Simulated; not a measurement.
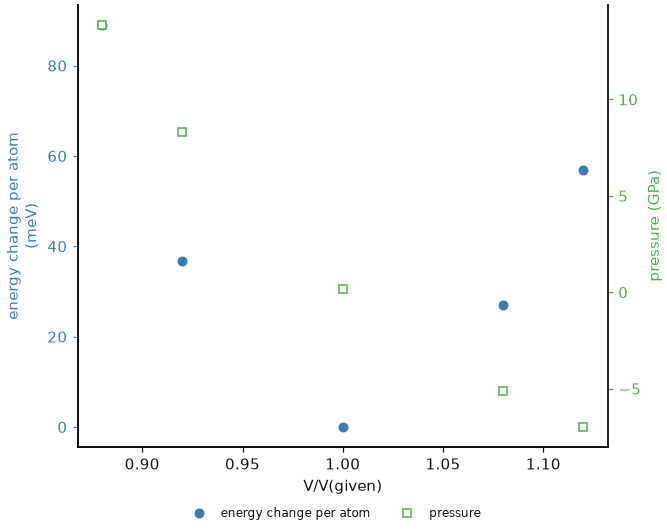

The picture above shows the energy change per atom and pressure against V/V(given) for As, space group P6/mmm (No. 191).

Starting cell:
```cif
data_structure
_symmetry_space_group_name_H-M 'P 1'
_symmetry_Int_Tables_number 1
_cell_length_a 4.8510
_cell_length_b 4.8510
_cell_length_c 2.8277
_cell_angle_alpha 90.000
_cell_angle_beta 90.000
_cell_angle_gamma 120.000
_cell_volume 57.63
loop_
_atom_site_label
_atom_site_type_symbol
_atom_site_fract_x
_atom_site_fract_y
_atom_site_fract_z
_atom_site_occupancy
As1 As 0.00000 0.00000 0.00000 1
As2 As 0.33333 0.66667 0.50000 1
As3 As 0.66667 0.33333 0.50000 1
```

Method: plane-wave DFT, scalar-relativistic PAW made under PBE with cores redone for the functional, no dispersion; the given relaxed cell is scaled uniformly, energy at zero smearing counts from the unscaled cell, pressure at the given Fermi-Dirac smearing is positive in compression. Level: PBE, no spin polarisation.

- wave cutoff: 420 eV
- smearing width: 0.1 eV
- k mesh: 10×10×15

V(given) is 19.21 Å³/atom.

The points at V/V(given) 0.96 and 1.04 are left out of the plot. What values does the calculation give there?

```
V/V(given)  energy change per atom (meV)  pressure (GPa)
      0.96                          8.62            3.79
      1.04                          7.14           -2.77
```

Timing: 7 timed runs behind this (PBE equation of state; inputs of 3 atoms) took 11 to 15 s of wall time each (median 13 s), on one thread (processor not recorded). The program was a development build.
